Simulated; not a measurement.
## Electronic structure of GaN in real space

Input file:

```
crystal:
  lattice:
    - [3.328576735, 0.0, 0.0]
    - [-1.6642883675, 2.8826320109, 0.0]
    - [0.0, 0.0, 4.8561543577]
  atoms:
    - { symbol: Ga, position: [0.3333333333, 0.6666666667, 0.75] }
    - { symbol: Ga, position: [0.6666666667, 0.3333333333, 0.25] }
    - { symbol: "N", position: [0.3333333333, 0.6666666667, 0.25] }
    - { symbol: "N", position: [0.6666666667, 0.3333333333, 0.75] }
basis:
  ecutwfc: 420
kpoints:
  mp_grid: { grid: [9, 9, 6] }
hamiltonian:
  xc: pbe
scf:
  occupations: { method: gaussian, width: 0.02 }
output:
  forces: true
  stress: true
  eigenvalues: true
  write_density: true
  write_potential: true
  elf: true
  volumetric_format: npy
relax:
  adjacent_minimum: "off"
  f_tol: 0.01
  max_steps: 80
  cell: { stress_tol: 0.05 }
```

Command:

```sh
dft run input.yaml --threads 1 --pin off --max-ram 2048MiB --backend cpu --events-out ev --progress --plain --runs-dir out
```

Below, planes, directions and counts refer to the conventional cell (a = 3.33 Å, b = 3.33 Å, c = 4.88 Å, α = 90.00°, β = 90.00°, γ = 120.00°).

The fields are those of the relaxed geometry.

Space group P6₃/mmc; a structure generated by program, which may or may not match a known phase.

Computed with DFT PBE, scalar-relativistic, plane waves, PAW.

Core electrons are frozen (PAW), and the valence fields are smoothed inside the atomic spheres.

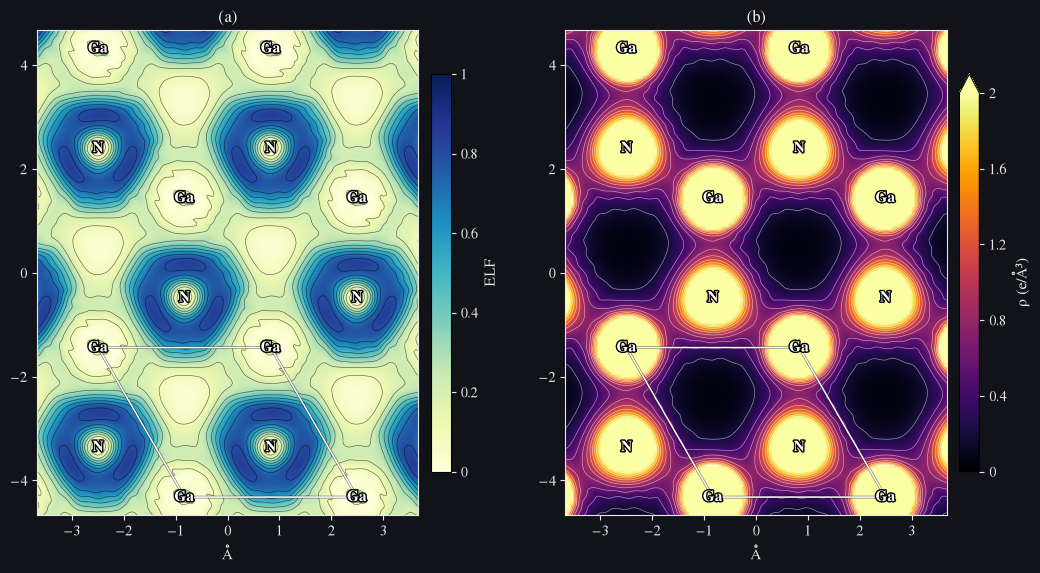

Figure 1. (a) ELF; (b) valence electron density on the (001) plane of the conventional cell.

**What do the fields say about this system?**

The plane passes through Ga and N nuclei. Ga–N (1.92 Å): ρ is about 0.78 e/Å³ halfway; the ELF peaks at about 0.85 in the valence shell of N, 0.6 Å from its nucleus, and is about 0.50 at the midpoint. Between the atoms the lowest density in this plane is 0.05 e/Å³.

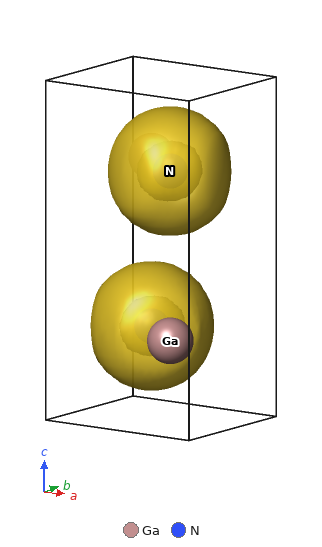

Figure 2. Isosurface of the ELF at 0.7 (yellow), seen slightly off an axis. Core shells and regions of very low density are left out. Sticks mark near contacts.

**Describe the localisation domains.**

At this value the surface marks out two regions wrapped around N (the valence shell of each), counted in one cell of 4 atoms. Any copies at cell faces, edges or corners count once.

**Does the calculation give a band gap?**

It is gapped, with a Kohn–Sham gap of 1.2 eV at the computed k-points, an upper bound to the gap of this method.

The PBE cell relaxation behind this (4 atoms in its input) took 16 s on one thread of AMD EPYC 7R43 (Zen 3), with a peak memory of 0.41 GiB. The host was shared with other jobs. The program was a development build.
